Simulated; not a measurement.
## Dielectric response of BAs (110) films

Aim: the electronic and static ε of zincblende BAs (110) from films of several thicknesses in a field.

Main program and level: unnamed code; plane-wave DFT, PBE, built-in PAW, in the first sound run; inputs show where later runs differ.

Most raw output is cut from this account.

**1. Set-up**

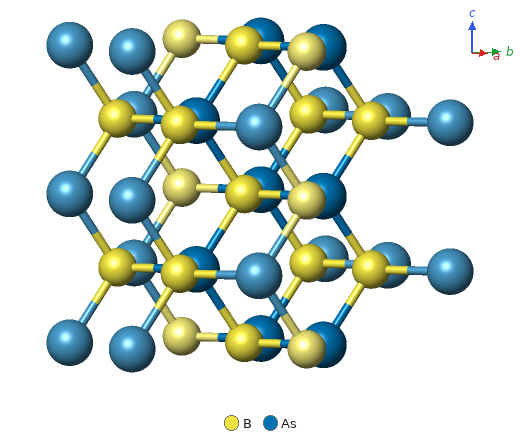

The starting structure, seen from the side, with the c axis up (boron yellow, arsenic blue). Some periodic images of atoms are drawn too.

The cell holds 10 atoms: 5 B and 5 As. Its edges and angles: a = 3.380 Å, b = 4.780 Å, c = 24.760 Å, α = 90.0°, β = 90.0°, γ = 90.0°. It derives from BAs (zincblende BAs). Vacuum lies along c.

**2. Relaxing the film, 10 atoms, units 5**

The structure is relaxed first, because levels and dipoles at a surface follow the positions of the outer atoms.

input.yaml reads:

```yaml
crystal:
  lattice:
    - [3.37997041, 0.0, 0.0]
    - [0.0, 4.78, 0.0]
    - [0.0, 0.0, 24.7599408281]
  atoms:
    - { symbol: B, position: [0.5, 0.5, 0.3634903679] }
    - { symbol: As, position: [0.0, 0.75, 0.3634903679] }
    - { symbol: B, position: [0.0, 0.0, 0.4317451839] }
    - { symbol: As, position: [0.5, 0.25, 0.4317451839] }
    - { symbol: B, position: [0.5, 0.5, 0.5] }
    - { symbol: As, position: [0.0, 0.75, 0.5] }
    - { symbol: B, position: [0.0, 0.0, 0.5682548161] }
    - { symbol: As, position: [0.5, 0.25, 0.5682548161] }
    - { symbol: B, position: [0.5, 0.5, 0.6365096321] }
    - { symbol: As, position: [0.0, 0.75, 0.6365096321] }
kpoints:
  mp_grid: { grid: [8, 6, 1] }
hamiltonian:
  xc: pbe
scf:
  occupations: { method: fixed }
  convergence: { dr2_threshold: 1.0e-09 }
efield:
  axis: 3
  dipole_correction: true
  ramp_position: 0.97
  ramp_width: 0.06
relax:
  f_tol: 0.003
  max_steps: 100
output:
  write_potential: true
  write_density: true
  volumetric_format: npy
```

Command:

```sh
$ dft run input.yaml --threads 4 --pin off --max-ram 8192MiB --backend cpu --events-out ev --progress --plain --runs-dir out
```

Elapsed: 63 s, on 4 threads of Arm Neoverse V1, shared host; peak memory 0.9 GiB.

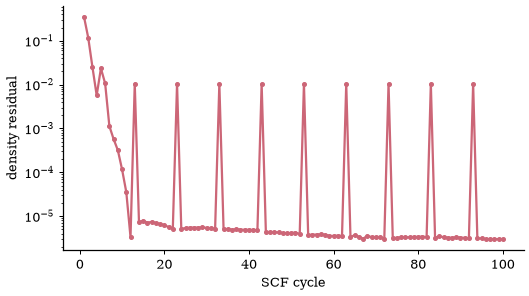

Residual by cycle in this run.

The run stopped without converging, so none of its numbers is a property of the system.

After 100 cycles the residual stands at 3.0e-6, against 4.3e-6 at cycle 51 and a least value of 3.0e-6.

The program's message: “Error: did not converge after 100 iterations: dr2 = 2.98e-6 (threshold 1.00e-9), under the density mixer `broyden`, the choice of which `scf.mixing.algorithm: auto` left to the run (type `scf.mixing.a …”

**3. Relaxing the film, 16 atoms, units 8**

System of this step: BAs (110), 8 units. The cell holds 16 atoms: 8 B and 8 As. Its edges and angles: a = 3.380 Å, b = 4.780 Å, c = 29.830 Å, α = 90.0°, β = 90.0°, γ = 90.0°. It derives from BAs (zincblende BAs). Vacuum lies along c.

The next thickness, treated alike, so that differences show the interior and the faces cancel.

input.yaml, the sections that differ from step 2:

```yaml
crystal:
  lattice:
    - [3.37997041, 0.0, 0.0]
    - [0.0, 4.78, 0.0]
    - [0.0, 0.0, 29.8298964493]
  atoms:
    - { symbol: B, position: [0.5, 0.5, 0.3017107356] }
    - { symbol: As, position: [0.0, 0.75, 0.3017107356] }
    - { symbol: B, position: [0.0, 0.0, 0.3583648111] }
    - { symbol: As, position: [0.5, 0.25, 0.3583648111] }
    - { symbol: B, position: [0.5, 0.5, 0.4150188867] }
    - { symbol: As, position: [0.0, 0.75, 0.4150188867] }
    - { symbol: B, position: [0.0, 0.0, 0.4716729622] }
    - { symbol: As, position: [0.5, 0.25, 0.4716729622] }
    - { symbol: B, position: [0.5, 0.5, 0.5283270378] }
    - { symbol: As, position: [0.0, 0.75, 0.5283270378] }
    - { symbol: B, position: [0.0, 0.0, 0.5849811133] }
    - { symbol: As, position: [0.5, 0.25, 0.5849811133] }
    - { symbol: B, position: [0.5, 0.5, 0.6416351889] }
    - { symbol: As, position: [0.0, 0.75, 0.6416351889] }
    - { symbol: B, position: [0.0, 0.0, 0.6982892644] }
    - { symbol: As, position: [0.5, 0.25, 0.6982892644] }
# kpoints, hamiltonian, scf, efield, relax, output: as in step 2
```

Wall time 2.8 min (4 threads); peak memory 1.4 GiB; 11 min of CPU time.

Step by step:

| step | energy less that of the first step (eV) | largest force component (eV/Å) |
| --- | --- | --- |
| 1 | 0.0000 | 2.2139 |
| 2 | -1.2265 | 1.3807 |
| 3 | -1.6700 | 0.3497 |
| 4 | -1.6605 | 0.4794 |
| 5 | -1.6871 | 0.0366 |
| 6 | -1.6872 | 0.0057 |
| 7 | -1.6873 | 0.0012 |

Relaxation step 4 was tried and not accepted.

Forces are held to the 2 operations that the run works with; a distortion that breaks them can't arise in this run.

The atoms that moved most (Å):

| atom | dx | dy | dz | length |
| --- | --- | --- | --- | --- |
| B15 | 0.000 | 0.249 | -0.327 | 0.411 |
| B1 | 0.000 | 0.249 | 0.327 | 0.411 |
| As16 | 0.000 | 0.054 | 0.233 | 0.239 |
| As2 | 0.000 | 0.054 | -0.233 | 0.239 |
| As4 | 0.000 | -0.064 | -0.037 | 0.074 |
| As14 | 0.000 | -0.064 | 0.037 | 0.074 |
| B3 | 0.000 | -0.049 | -0.051 | 0.071 |
| B13 | 0.000 | -0.049 | 0.051 | 0.071 |

The relaxed structure:

```cif
data_structure
_symmetry_space_group_name_H-M 'P 1'
_symmetry_Int_Tables_number 1
_cell_length_a 3.3800
_cell_length_b 4.7800
_cell_length_c 29.8299
_cell_angle_alpha 90.000
_cell_angle_beta 90.000
_cell_angle_gamma 90.000
_cell_volume 481.94
loop_
_atom_site_label
_atom_site_type_symbol
_atom_site_fract_x
_atom_site_fract_y
_atom_site_fract_z
_atom_site_occupancy
B1 B 0.50000 0.55214 0.31268 1
As2 As 0.00000 0.76132 0.29391 1
B3 B 0.00000 0.98965 0.35664 1
As4 As 0.50000 0.23658 0.35711 1
B5 B 0.50000 0.49063 0.41479 1
As6 As 0.00000 0.74086 0.41389 1
B7 B 0.00000 0.98917 0.47130 1
As8 As 0.50000 0.23965 0.47160 1
B9 B 0.50000 0.48917 0.52870 1
As10 As 0.00000 0.73965 0.52840 1
B11 B 0.00000 0.99063 0.58521 1
As12 As 0.50000 0.24086 0.58611 1
B13 B 0.50000 0.48965 0.64336 1
As14 As 0.00000 0.73658 0.64289 1
B15 B 0.00000 0.05214 0.68732 1
As16 As 0.50000 0.26132 0.70609 1
```

Running mean over 1.69 Å of the planar mean; the ramp of the sawtooth is left out. The electron's electrostatic potential energy less the highest filled level by z:

| z (Å) | electron's electrostatic potential energy less the highest filled level (eV) |
| --- | --- |
| 4 | 5.04 |
| 6 | 5.01 |
| 8 | 1.63 |
| 10 | -4.60 |
| 12 | -4.06 |
| 14 | -4.10 |
| 16 | -4.09 |
| 18 | -4.03 |
| 20 | -4.50 |
| 22 | 2.27 |
| 24 | 5.02 |
| 26 | 5.04 |

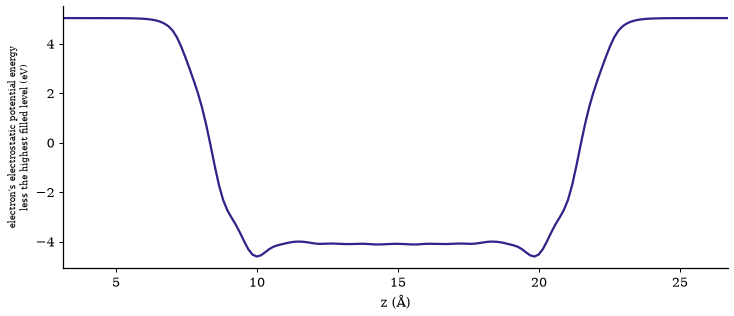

Electron's electrostatic potential energy less the highest filled level, plotted against z.

The relaxation took 7 steps and lowered the energy by 1.7 eV; the largest force on the free atoms ends at 0.0012 eV/Å.

The gap is 0.29 eV, with the valence edge 5.04 eV and the conduction edge 4.75 eV under the upper vacuum level.

**4. The relaxed film, single point, 16 atoms, units 8**

The film was relaxed beforehand; a single point on the relaxed positions gives its levels and potential.

input.yaml reads:

```yaml
crystal:
  lattice:
    - [3.37997041, 0.0, 0.0]
    - [0.0, 4.78, 0.0]
    - [0.0, 0.0, 29.8298964493]
  atoms:
    - { symbol: B, position: [0.5, 0.5521426846, 0.3126811628] }
    - { symbol: As, position: [0.0, 0.7613222894, 0.2939055738] }
    - { symbol: B, position: [0.0, -0.0103546431, 0.3566398561] }
    - { symbol: As, position: [0.5, 0.2365822633, 0.3571106049] }
    - { symbol: B, position: [0.5, 0.490627924, 0.4147907838] }
    - { symbol: As, position: [0.0, 0.7408583326, 0.4138870366] }
    - { symbol: B, position: [0.0, -0.0108310339, 0.4713027892] }
    - { symbol: As, position: [0.5, 0.2396516461, 0.4715952712] }
    - { symbol: B, position: [0.5, 0.4891689988, 0.5286972086] }
    - { symbol: As, position: [0.0, 0.7396516781, 0.5284047318] }
    - { symbol: B, position: [0.0, -0.0093719922, 0.5852092135] }
    - { symbol: As, position: [0.5, 0.2408584158, 0.5861129668] }
    - { symbol: B, position: [0.5, 0.4896455242, 0.6433601456] }
    - { symbol: As, position: [0.0, 0.7365824313, 0.6428893955] }
    - { symbol: B, position: [0.0, 0.0521429403, 0.6873188312] }
    - { symbol: As, position: [0.5, 0.2613225407, 0.7060944286] }
kpoints:
  mp_grid: { grid: [8, 6, 1] }
hamiltonian:
  xc: pbe
scf:
  occupations: { method: fixed }
  convergence: { dr2_threshold: 1.0e-09 }
efield:
  axis: 3
  dipole_correction: true
  ramp_position: 0.97
  ramp_width: 0.06
output:
  eigenvalues: true
  write_potential: true
  write_density: true
  volumetric_format: npy
  elf: true
```

Wall time 38 s (4 threads); peak memory 1.6 GiB.

Numbers from this step:

| Property | Result |
| --- | --- |
| dipole along the normal | -4.86e-6 e·Å |

Running mean over 1.69 Å of the planar mean; the ramp of the sawtooth is left out. The electron's electrostatic potential energy less the highest filled level by z:

| z (Å) | electron's electrostatic potential energy less the highest filled level (eV) |
| --- | --- |
| 4 | 5.04 |
| 5 | 5.04 |
| 6 | 5.01 |
| 7 | 4.55 |
| 8 | 1.63 |
| 9 | -2.83 |
| 10 | -4.60 |
| 11 | -4.07 |
| 12 | -4.06 |
| 13 | -4.09 |
| 14 | -4.10 |
| 15 | -4.09 |
| 16 | -4.09 |
| 17 | -4.08 |
| 18 | -4.03 |
| 19 | -4.12 |
| 20 | -4.50 |
| 21 | -2.39 |
| 22 | 2.27 |
| 23 | 4.74 |
| 24 | 5.02 |
| 25 | 5.04 |
| 26 | 5.04 |

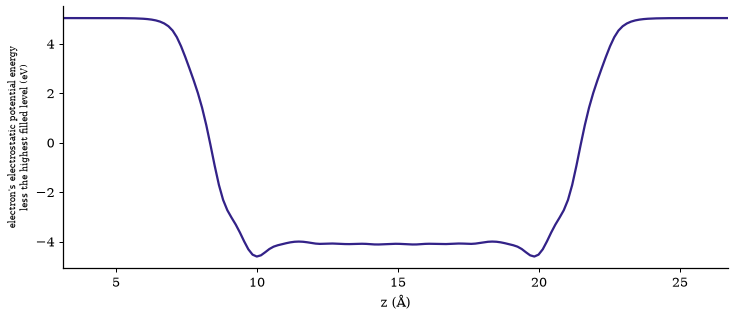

Electron's electrostatic potential energy less the highest filled level, plotted against z.

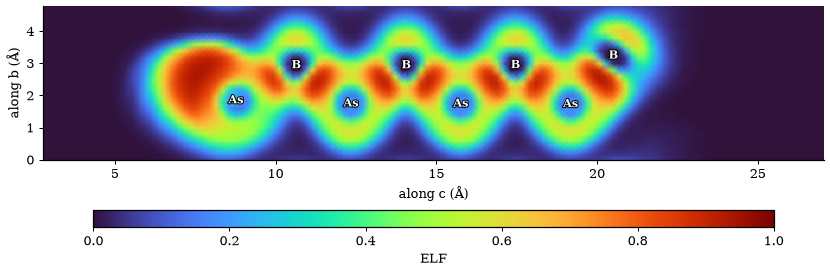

ELF in the cb plane at fractional x = 0.000, with atoms of As and B within 0.2 Å of it. It is the smooth field of the valence electrons, not physical close to the nuclei. The map starts off the cell's origin, so that atoms lie inside it. The far vacuum is left out of the map.

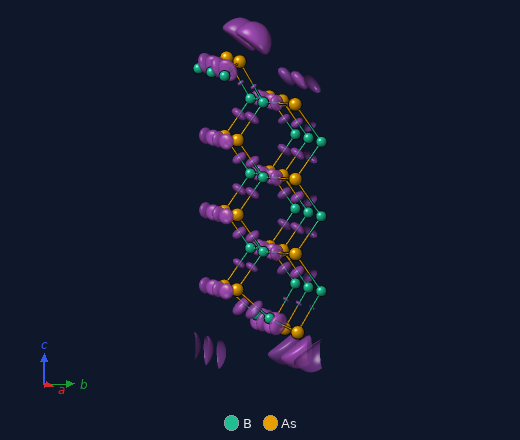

Surface of ELF = 0.85. 2×1×1 cells are drawn.

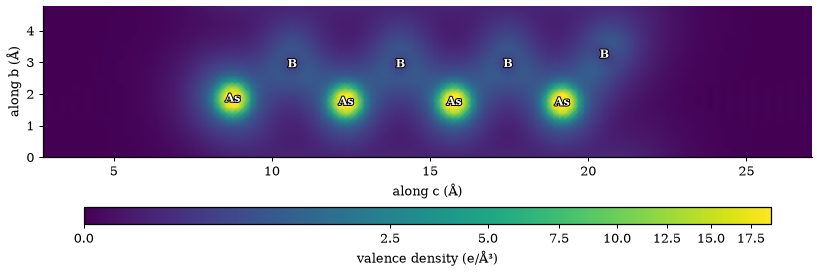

Valence density in the cb plane at fractional x = 0.000, with atoms of As and B within 0.2 Å of it. It is the smooth field of the valence electrons, not physical close to the nuclei. The map starts off the cell's origin, so that atoms lie inside it. The colour scale is stretched toward low values. The far vacuum is left out of the map.

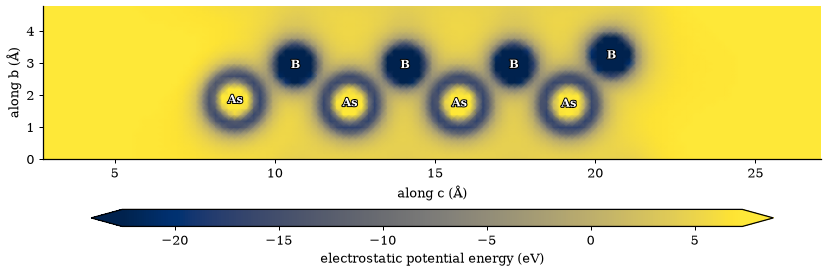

Electrostatic potential energy in the cb plane at fractional x = 0.000, with atoms of As and B within 0.2 Å of it. With pseudopotentials it is smooth inside the atoms' cores, unlike the true potential. The map starts off the cell's origin, so that atoms lie inside it. The far vacuum is left out of the map.

The gap is 0.29 eV, with the valence edge 5.04 eV and the conduction edge 4.75 eV under the upper vacuum level.

**5. Single point, 16 atoms, units 8, field 0.05 V/Å**

A sawtooth potential applies the field, turning back in the middle of the vacuum. With the dipole correction the typed value is the field outside the slab. The induced dipole is small, so the SCF threshold is tight.

Edit input.yaml of step 4 so:

```diff
@@ -28,3 +28,3 @@
   occupations: { method: fixed }
-  convergence: { dr2_threshold: 1.0e-09 }
+  convergence: { dr2_threshold: 1.0e-10 }
 efield:
@@ -34,4 +34,4 @@
   ramp_width: 0.06
+  amplitude: 0.05
 output:
-  eigenvalues: true
   write_potential: true
@@ -39,2 +39 @@
   volumetric_format: npy
-  elf: true
```

Wall time 43 s (4 threads); peak memory 1.6 GiB.

Numbers from this step:

```
gap on the k-mesh       : 0.2684 eV
dipole along the normal : 0.06031 e·Å
```

The dipole is 0.0603 e·Å, and the gap on the mesh 0.268 eV.

**6. Atoms held, 16 atoms, units 8, field -0.05 V/Å**

Edit input.yaml of step 5 so:

```diff
@@ -34,3 +34,3 @@
   ramp_width: 0.06
-  amplitude: 0.05
+  amplitude: -0.05
 output:
```

Run time: 42 s. Hardware: 4 threads; peak memory 1.6 GiB; 2.8 min of CPU time.

The dipole is -0.0603 e·Å, and the gap on the mesh 0.268 eV.

**7. Response with the atoms held, 16 atoms, units 8**

This step: plane-wave DFT, PBE, built-in PAW; response to a field along the normal, atoms held.

The two fields give this film's response with the atoms held: the electronic part.

This step gave:

```
equivalent conductor thickness p/(ε₀AE) : 13.51 Å
distance between the outer atoms        : 12.30 Å
thickness                               : 13.52 Å
inner field over outer field            : 0.08868
local ε in the middle                   : 11.28
```

Local field over the applied field, running mean. From the potentials at -0.05 and 0.05 V/Å; running mean over 1.69 Å, taken twice. The local field over applied field by z:

| z (Å) | local field over applied field |
| --- | --- |
| 4 | 0.999 |
| 6 | 0.943 |
| 8 | 0.400 |
| 10 | 0.0682 |
| 12 | 0.0848 |
| 14 | 0.0882 |
| 16 | 0.0879 |
| 18 | 0.0846 |
| 20 | 0.0697 |
| 22 | 0.461 |
| 24 | 0.958 |

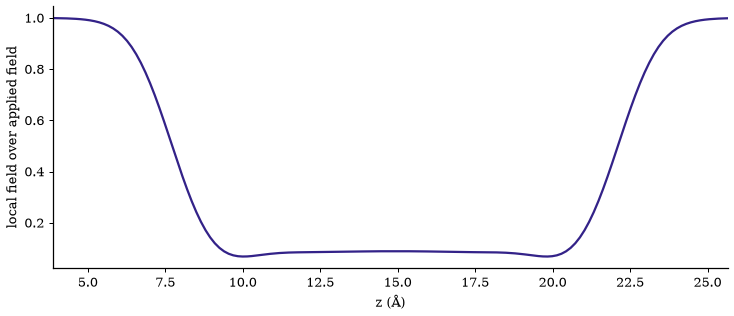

Local field over applied field against z.

The induced electron density oscillates, so the rows of the table below give means over windows of 1.72 Å about each position, cut where the curve ends. Its maxima inside the range that stand out by 2 % of the span (Å: e/Å³ per V/Å): 7.8: 0.00315, 11.2: 6.4e-4, 12.8: 7.4e-4, 14.5: 7.7e-4, 16.3: 8.0e-4, 17.9: 7.0e-4, 19.7: 8.7e-4. Its minima: 10.1: -8.7e-4, 11.9: -7.0e-4, 13.6: -8.0e-4, 15.4: -7.7e-4, 17.0: -7.4e-4, 18.6: -6.4e-4, 22.1: -0.00315.

Electrons, planar mean, per unit field. Table of induced electron density by z; means over each step:

| z (Å) | induced electron density (e/Å³ per V/Å) |
| --- | --- |
| 4.74 | 3.6e-5 |
| 6.46 | 9.1e-4 |
| 8.18 | 0.00200 |
| 9.90 | -9.4e-5 |
| 11.62 | -8.1e-6 |
| 13.34 | -2.2e-5 |
| 15.06 | 3.5e-6 |
| 16.78 | 2.4e-5 |
| 18.50 | 2.5e-5 |
| 20.22 | -6.8e-5 |
| 21.94 | -0.00221 |
| 23.66 | -5.8e-4 |
| 25.38 | -2.8e-5 |

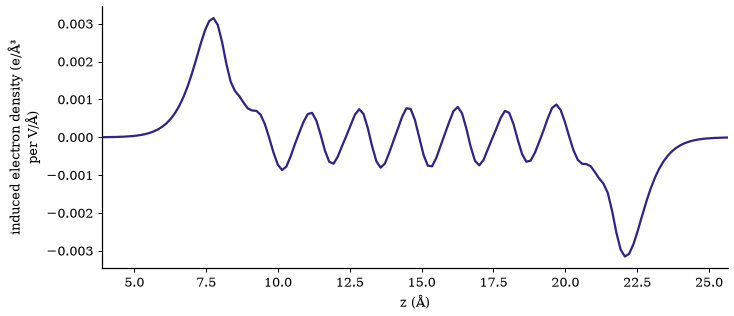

Induced electron density against z.

By hand: between -0.05 and 0.05 V/Å the dipole changes by 0.1206 e·Å, a slope of 1.206 e·Å²/V. A perfect conductor of thickness t has p = ε₀AEt, so t = 180.95 × 1.206 / 16.156 = 13.51 Å (e/ε₀ = 180.95 V·Å, A in Å²).

The induced dipole is that of a conductor 13.51 Å thick.

[end of part 1 of 2]

[Logs are printed without paths, hosts, clocks, repeated set-up lines and the standing remarks that a program may print on its own settings, such as how far it seeks lower states.]

[Hosts, paths, dates, database ids (printed as entryN), source tags and the programs' standing remarks are cut or masked in the printed files.]

[Maps of the electrostatic potential energy from the program leave out the sawtooth potential of an applied field or a dipole correction, so their vacuum need not be flat; planar profiles and work functions include it.]
